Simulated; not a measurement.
## Band-structure calculation, with input and output: Mg$_{2}$Si (part 2 of 2)

Continued. System: Mg$_{2}$Si (Fm-3m, 3 atoms in the cell). Method: DFT, HSE06, plane waves, PAW, no spin polarisation; cutoff 420 eV, 6×6×6 k-mesh, fixed occupations. The structure was built on a prototype by a generator. The geometry comes from this level: r2SCAN (a point of a series of strains). It belongs to a series of runs on one base structure; here: hydrostatic strain +2.0%.

Geometry of the input (Å; fractional positions):
```
0.0000  3.2323  3.2323
3.2323  0.0000  3.2323
3.2323  3.2323  0.0000
Si 0.0000  0.0000  0.0000
Mg 0.2500  0.2500  0.2500
Mg 0.7500  0.7500  0.7500
```

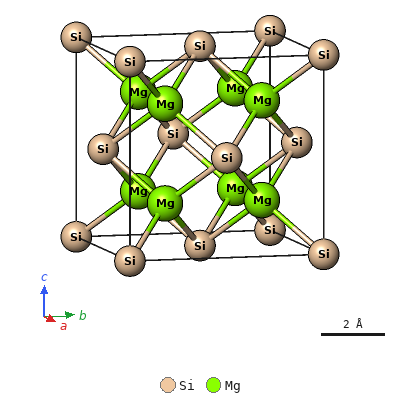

*The structure as given in the input (ball-and-stick view of the cell 4 times as large as that of the calculation, set on its symmetry axes, seen slightly off an axis).*

## Output, continued
```
SCF iter   1: F=—  HF=-4484.952584 eV  |F-HF|=—  |Δ(HF+E_count)|=         —  Δρ=3.60e-3  dr2=4.46e-3  ethr=4.75e-8  ⟨swp⟩=8.0  Hψ=1528  notcnv=0
preconditioner: auto → none  [insulator: Δε(μ)=0.606 eV  Ē_g=7.863 eV  n_scr=14 (ndim 8)  ℏωp=12.8 eV  f_vac=0.008]
SCF iter   2: F=—  HF=-4484.949179 eV  |F-HF|=—  |Δ(HF+E_count)|=   3.40e-3  Δρ=1.13e-3  dr2=9.34e-4  ethr=4.75e-8  ⟨swp⟩=4.0  Hψ=1062  notcnv=0
SCF iter   3: F=—  HF=-4484.948871 eV  |F-HF|=—  |Δ(HF+E_count)|=   3.09e-4  Δρ=1.41e-4  dr2=3.80e-4  ethr=4.75e-8  ⟨swp⟩=3.9  Hψ=861  notcnv=0
SCF iter   4: F=—  HF=-4484.952319 eV  |F-HF|=—  |Δ(HF+E_count)|=   3.45e-3  Δρ=3.39e-4  dr2=7.19e-5  ethr=4.75e-8  ⟨swp⟩=4.4  Hψ=1101  notcnv=0
SCF iter   5: F=—  HF=-4484.952284 eV  |F-HF|=—  |Δ(HF+E_count)|=   3.55e-5  Δρ=1.60e-5  dr2=5.50e-6  ethr=4.75e-8  ⟨swp⟩=3.1  Hψ=831  notcnv=0
SCF iter   6: F=-4484.952328 eV  HF=-4484.952328 eV  |F-HF|=7.74e-7  |Δ(HF+E_count)|=   4.47e-5  Δρ=3.89e-5  dr2=1.62e-6  ethr=4.14e-10  ⟨swp⟩=4.9  Hψ=1124  notcnv=0
SCF 2 stopped early in 6 iterations: F = -4484.952328 eV  dr2 = 1.62e-6
hybrid outer 1: dexx = +3.820e-3 eV, tail = 3.91e-5 eV
Exchange kernel: α = 0.2500, screened, ω = 0.2079 Å⁻¹, Wigner–Seitz truncation, v(0) = 1046.8994 eV·Å³, q-mesh 6×6×6, nearest image of the exchange supercell L = 27.43 Å, pair-density grid 18×18×18, without the augmentation charges, whose exchange is taken in its separable form by FFT convolution over the k-point mesh (sized by the pseudopotential files, 25×25×25 at the most), smooth part of the exact exchange by density-matrix convolution
Frozen-core exchange: fock
SCF iter   1: F=—  HF=-4484.952176 eV  |F-HF|=—  |Δ(HF+E_count)|=         —  Δρ=3.33e-5  dr2=8.03e-7  ethr=8.14e-7  ⟨swp⟩=2.0  Hψ=576  notcnv=0
preconditioner: auto → none  [insulator: Δε(μ)=0.621 eV  Ē_g=7.867 eV  n_scr=14 (ndim 8)  ℏωp=12.8 eV  f_vac=0.008]
SCF iter   2: F=—  HF=-4484.952175 eV  |F-HF|=—  |Δ(HF+E_count)|=   1.78e-7  Δρ=6.75e-6  dr2=3.43e-8  ethr=3.18e-9  ⟨swp⟩=3.9  Hψ=862  notcnv=0
SCF iter   3: F=-4484.952176 eV  HF=-4484.952176 eV  |F-HF|=8.14e-9  |Δ(HF+E_count)|=   1.77e-7  Δρ=3.74e-6  dr2=8.08e-9  ethr=3.36e-11  ⟨swp⟩=4.1  Hψ=993  notcnv=0
SCF 3 converged in 3 iterations: F = -4484.952176 eV  dr2 = 8.08e-9
  Residual-converged pass: ⟨swp⟩=2.2  Hψ=424  notcnv=0  max |occ|·‖R‖ = 2.4e-6 eV (tolerance 2.4e-6 eV)  dr2=8.07e-9  dr2_onsite=2.96e-9  max |Δocc| = 0.0e0
hybrid outer 2: dexx = +1.538e-7 eV, tail = 3.40e-8 eV, Δε = 1.81e-3 eV (about 1.13e-4 eV left of the loop's levels)
NSCF: frozen V_eff on 7 k-points
hybrid SCF converged: 2 outer / 9 inner (+5 warm-up), last move |dexx| = 1.54e-7 eV, tail = 3.40e-8 eV
Stability not checked: this state was not tested for a lower state beside it, because the functional holds exact exchange (a hybrid, or Hartree-Fock), whose exchange loop this test does not read (fock_operator; see scf.lower_state_search)
Free energy (F): -4484.952176 eV
Frozen-core exchange: fock
Harris-Foulkes:  -4484.952176 eV  (|F-HF|=8.14e-9)
Internal energy: -4484.952176 eV  (E = F + TS)
E sigma→0 (E₀):  -4484.952176 eV
Fermi energy:    5.207313 eV
--- Per-component energies (eV) ---
  E_band       = -787.484188
  E_kinetic    = 189.302648
  E_local      = -3440.119067  (includes V_loc(G=0)·N_el)
  E_nonlocal   = 214.643963
  E_hartree    = 1249.851449
  E_xc         = -91.704608
  E_vxc        = -97.658137  (∫ρ·V_xc dr)
  E_exx        = -107.501035  (= α·E_x^exact, valence–valence)
  E_paw        = -1010.718886  (= ΣΔE_a)
  E_vpaw       = 61.642582  (= ΣTr[D̂ρ^β])
  E_aug_tail   = -0.000001  (compensation charges beyond the density's cutoff)
  E_ewald      = -1488.577760
  E_core_change = -0.128879  (= ΣΔE_core)
  E_smearing   = -0.000000  (= −TS)
  E_closure    = 0.000000  (closes the sum)
  Σ components = -4484.952176   (vs F -4484.952176, Δ=-1.82e-12)
--- Forces (eV/Å), atoms counted from 1 ---
  atom   1  Si    -0.00000000     0.00000000    -0.00000000
  atom   2  Mg     0.00000000    -0.00000000    -0.00000000
  atom   3  Mg     0.00000000    -0.00000000    -0.00000000
  max |Σ_I F_I| component: 8.33e-17 eV/Å
--- Stress (GPa, compression-positive) ---
       -3.089958       0.000000      -0.000000
       -0.000000      -3.089958       0.000000
       -0.000000       0.000000      -3.089958
  P = ⅓ Tr σ = -3.0900 GPa (-30.900 kbar)
--- Band table (eV; the first three rows and the last of 16) ---
  k-point 0: bands = ["-76.1421", "-76.1395", "-41.0354", "-41.0354", "-41.0354", "-41.0241", "-41.0241", "-41.0241", "-4.7829", "5.2073", "5.2073", "5.2073", "7.3647", "8.2584", "8.2584", "8.2584"]
  k-point 1: bands = ["-76.1419", "-76.1397", "-41.0349", "-41.0347", "-41.0347", "-41.0250", "-41.0249", "-41.0249", "-4.5183", "3.4000", "4.9490", "4.9490", "7.5010", "8.6793", "8.6793", "9.4511"]
  k-point 2: bands = ["-76.1414", "-76.1401", "-41.0332", "-41.0327", "-41.0327", "-41.0274", "-41.0271", "-41.0271", "-3.8173", "1.1792", "4.5877", "4.5877", "6.9954", "8.5421", "8.5421", "10.9494"]
  k-point 15: bands = ["-76.1410", "-76.1405", "-41.0388", "-41.0379", "-41.0338", "-41.0265", "-41.0226", "-41.0220", "-2.6509", "0.8474", "2.0177", "2.5698", "7.3865", "7.7725", "10.8079", "10.9587"]
```

## File bands.tsv
```
# k_distance	band_0	band_1	band_2	band_3	band_4	band_5	band_6	band_7	band_8	band_9	band_10	band_11	band_12	band_13	band_14	band_15
# fermi_ev = 5.207313
# lock_threshold_ev = 1e-6
# [0, 0, 0] at k_distance = 0.000000
# [0.5, 0, 0.5] at k_distance = 0.971924
# [0.625, 0.25, 0.625] at k_distance = 1.315552
# [0.375, 0.375, 0.75] at k_distance = 1.910731
# [0.5, 0.5, 0.5] at k_distance = 2.505911
# [0.5, 0.25, 0.75] at k_distance = 3.193165
# [0, 0.5, 0.5] at k_distance = 4.279810
# levels_relative_to = fermi_ev
# free_energy_ev = -4484.952176
# largest_residual_norms_ev = 1.314e-4 1.486e-4 1.199e-4 1.343e-4 1.428e-4 1.588e-4 1.503e-4 1.367e-4 3.952e-4 5.108e-4 5.114e-4 4.864e-4 5.482e-4 7.082e-4 7.301e-4 2.047e-3
0.000000	-81.349370	-81.346809	-46.242716	-46.242716	-46.242716	-46.231461	-46.231461	-46.231461	-9.990195	0.000000	0.000000	0.000000	2.157396	3.051090	3.051090	3.051090
0.971924	-81.348489	-81.347585	-46.246503	-46.244748	-46.244748	-46.230197	-46.230197	-46.228978	-7.893627	-4.776624	-2.085785	-2.085785	0.620741	0.774395	8.556759	8.556759
1.315552	-81.348231	-81.347852	-46.245986	-46.242918	-46.242795	-46.232235	-46.232019	-46.229334	-7.918569	-4.308018	-3.655255	-1.735733	1.107181	3.468048	6.471752	6.670846
1.910731	-81.348231	-81.347852	-46.245986	-46.242918	-46.242795	-46.232235	-46.232019	-46.229334	-7.918569	-4.308018	-3.655255	-1.735733	1.107181	3.468048	6.471752	6.670846
2.505911	-81.348070	-81.348037	-46.237958	-46.237620	-46.237411	-46.237411	-46.237115	-46.237115	-8.481062	-5.112799	-0.757170	-0.757170	1.594660	3.067311	3.067311	5.541233
3.193165	-81.348041	-81.348041	-46.245701	-46.245549	-46.237459	-46.237459	-46.229649	-46.229527	-7.846090	-3.854362	-3.854362	-2.776220	3.144721	4.078538	4.078538	4.426544
4.279810	-81.348489	-81.347585	-46.246503	-46.244748	-46.244748	-46.230197	-46.230197	-46.228978	-7.893627	-4.776624	-2.085785	-2.085785	0.620741	0.774395	8.556759	8.556759
```

## File rho_z.tsv
```
# z_ang	rho[e/angstrom^3]
# format = dft-planar-average/11
# lattice	0.000000000	3.232342449	3.232342449
# lattice	3.232342449	0.000000000	3.232342449
# lattice	3.232342449	3.232342449	0.000000000
# sites	3
# site	14	0.000000000	0.000000000	0.000000000
# site	12	1.616171224	1.616171224	1.616171224
# site	12	4.848513673	4.848513673	4.848513673
0.000000	1.757023e-1
0.142851	1.770710e-1
0.285701	1.837202e-1
0.428552	2.089314e-1
0.571403	2.797393e-1
0.714254	4.169892e-1
0.857104	6.014259e-1
0.999955	7.637282e-1
1.142806	8.215896e-1
1.285656	7.385165e-1
1.428507	5.525657e-1
1.571358	3.481536e-1
1.714208	1.960420e-1
1.857059	1.152786e-1
1.999910	8.391581e-2
2.142761	7.395380e-2
2.285611	7.154498e-2
2.428462	7.395380e-2
2.571313	8.391581e-2
2.714163	1.152786e-1
2.857014	1.960420e-1
2.999865	3.481536e-1
3.142715	5.525657e-1
3.285566	7.385165e-1
3.428417	8.215896e-1
3.571268	7.637282e-1
3.714118	6.014259e-1
3.856969	4.169892e-1
3.999820	2.797393e-1
4.142670	2.089314e-1
4.285521	1.837202e-1
4.428372	1.770710e-1
```

## File v_z.tsv
```
# z_ang	v_es[eV]	v_tot[eV]
# format = dft-planar-average/11
# xc	hse06
# density_cutoff_ev	1680
# datasets	Si=:simpson_from_first_knot:soft:fock:shift=0	Mg=:simpson_from_first_knot:soft:fock:shift=0
# lattice	0.000000000	3.232342449	3.232342449
# lattice	3.232342449	0.000000000	3.232342449
# lattice	3.232342449	3.232342449	0.000000000
# sites	3
# site	14	0.000000000	0.000000000	0.000000000
# site	12	1.616171224	1.616171224	1.616171224
# site	12	4.848513673	4.848513673	4.848513673
0.000000	-1.191667e0	-9.091576e0
0.142851	-1.099299e0	-9.000545e0
0.285701	-8.870330e-1	-8.778471e0
0.428552	-6.743167e-1	-8.526356e0
0.571403	-5.260913e-1	-8.310057e0
0.714254	-4.241668e-1	-8.124850e0
0.857104	-3.138307e-1	-7.928562e0
0.999955	-1.480285e-1	-7.652191e0
1.142806	1.704113e-1	-7.160848e0
1.285656	7.749807e-1	-6.339497e0
1.428507	1.666306e0	-5.206303e0
1.571358	2.726632e0	-3.873042e0
1.714208	3.783980e0	-2.550747e0
1.857059	4.660700e0	-1.429694e0
1.999910	5.249651e0	-6.443173e-1
2.142761	5.547456e0	-2.931380e-1
2.285611	5.630162e0	-2.310716e-1
2.428462	5.547456e0	-2.931380e-1
2.571313	5.249651e0	-6.443173e-1
2.714163	4.660700e0	-1.429694e0
2.857014	3.783980e0	-2.550747e0
2.999865	2.726632e0	-3.873042e0
3.142715	1.666306e0	-5.206303e0
3.285566	7.749807e-1	-6.339497e0
3.428417	1.704113e-1	-7.160848e0
3.571268	-1.480285e-1	-7.652191e0
3.714118	-3.138307e-1	-7.928562e0
3.856969	-4.241668e-1	-8.124850e0
3.999820	-5.260913e-1	-8.310057e0
4.142670	-6.743167e-1	-8.526356e0
4.285521	-8.870330e-1	-8.778471e0
4.428372	-1.099299e0	-9.000545e0
```

## Results in brief

| quantity | value |
| --- | --- |
| outcome | converged |
| space group (tolerance 0.01 Å) | Fm-3m (225) |
| electrons treated | 24 |
| free energy | −4484.9522 eV |
| Fermi energy | 5.207 eV |
| gap on the k-point mesh | 0.62 eV |
| pressure | −3.09 GPa |
| largest force (length of the vector) | under 0.001 eV/Å |
| hardware | 4 threads of Intel Xeon @ 2.50GHz (Skylake/Cascade Lake), 189 GiB of memory available, shared host |
| wall time | 73 s (CPU time 4.1 min) |
| peak memory | 1.4 GiB |

## Notes

The program warns: the exchange loop's threshold is looser than advised for the stress; the SCF threshold is looser than advised for the printed stress.
